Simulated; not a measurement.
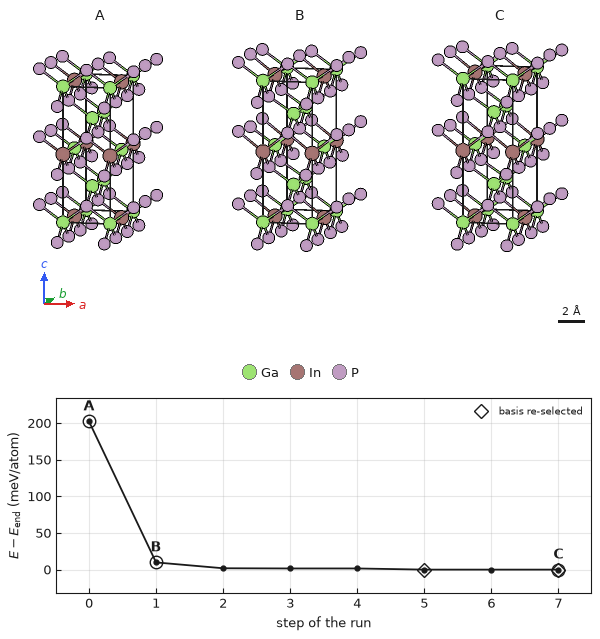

Frames of a relaxation of solid InGa$_{3}$P$_{4}$ (a generated structure, set up in Amm2), marked on the history of the run. Style: ball-and-stick. Shown: the conventional cell (2 times the calculation's cell), slightly off an axis. Lengths and directions refer to the drawn axes.

The calculation used DFT, PBE, plane waves, PAW.

Input
```yaml
crystal:
  lattice:
    - [3.7642533622, 0.0, 0.0]
    - [0.0, 3.7642533622, 5.3234581571]
    - [0.0, -3.7642533622, 5.3234581571]
  atoms:
    - { symbol: Ga, position: [0.0, 0.0, 0.0] }
    - { symbol: Ga, position: [0.5, 0.0, 0.5] }
    - { symbol: Ga, position: [0.5, 0.5, 0.0] }
    - { symbol: In, position: [0.0, 0.5, 0.5] }
    - { symbol: P, position: [0.5, 0.125, 0.125] }
    - { symbol: P, position: [0.0, 0.125, 0.625] }
    - { symbol: P, position: [0.0, 0.625, 0.125] }
    - { symbol: P, position: [0.5, 0.625, 0.625] }
kpoints:
  mp_grid: { grid: [6, 4, 4] }
hamiltonian:
  xc: pbe
scf:
  occupations: { method: fermi_dirac, width: 0.02 }
relax:
  f_tol: 0.005
  cell: {}
```

Run as
```bash
dft run input.yaml --threads 2 --pin off --max-ram 29491MiB --backend cpu --events-out ev --progress --plain --runs-dir out
```

> Describe the path.

The energy falls by 202 meV per atom in 5 accepted moves (7 points after the start). Largest force component: 2.6 eV/Å at the start, 0.0015 eV/Å at the end. Pressure: 18.08 GPa at the start and 0.00 GPa at the end. The SCF was repeated twice at an unchanged geometry on a basis and grid sized afresh for the cell, which shifted the energy by 1.6 meV per atom at most. P8 moves most relative to the cell: 0.12 Å along +c. By element the largest moves are P 0.12 Å, In 0.01 Å. Ga stays in place. The drawn cell changes as follows: a 3.764 → 3.972 Å (+5.5 %), b 7.529 → 7.953 Å (+5.6 %), c 10.647 → 11.256 Å (+5.7 %); the volume changes by +17.9 %. Some distances before and after: In4–P6 2.305 → 2.530 Å, In4–P8 2.305 → 2.510 Å, Ga1–P5 2.305 → 2.437 Å, Ga1–P6 2.305 → 2.404 Å. Bond angles that change, for instance: In4–P8–In4 109.5° → 104.6°, P8–In4–P8 109.5° → 104.6°, Ga2–P8–Ga3 109.5° → 114.1°. The space group stays Amm2 (No. 38). From step 0 to 1: P8 moves most (0.14 Å), volume +13.4 %, energy −192 meV per atom. From step 1 to 7: P atoms move most (0.02 Å), volume +3.9 %, energy −9.8 meV per atom.

| step | E − E(0), meV/atom | largest force component, eV/Å | pressure, GPa | volume, Å³/atom | note |
| --- | --- | --- | --- | --- | --- |
| 0 | 0.00 | 2.6252 | 18.08 | 18.858 |  |
| 1 | -192.43 | 0.2212 | 2.83 | 21.392 |  |
| 2 | -200.40 | 0.0348 | 0.56 | 22.036 |  |
| 3 | -200.67 | 0.0149 | 0.05 | 22.189 |  |
| 4 | -200.67 | 0.0025 | 0.00 | 22.205 |  |
| 5 | -202.25 | 0.0026 | 0.08 | 22.205 | same geometry, new basis |
| 6 | -202.25 | 0.0015 | 0.00 | 22.227 |  |
| 7 | -202.26 | 0.0015 | 0.00 | 22.227 | same geometry, new basis |

Cost: the PBE relaxation behind this (8 atoms in its input) needed 58 s of wall time on 2 threads of AMD EPYC 7R13 (Zen 3), with a peak memory of 0.66 GiB. The host was shared with other jobs. The program was a development build.
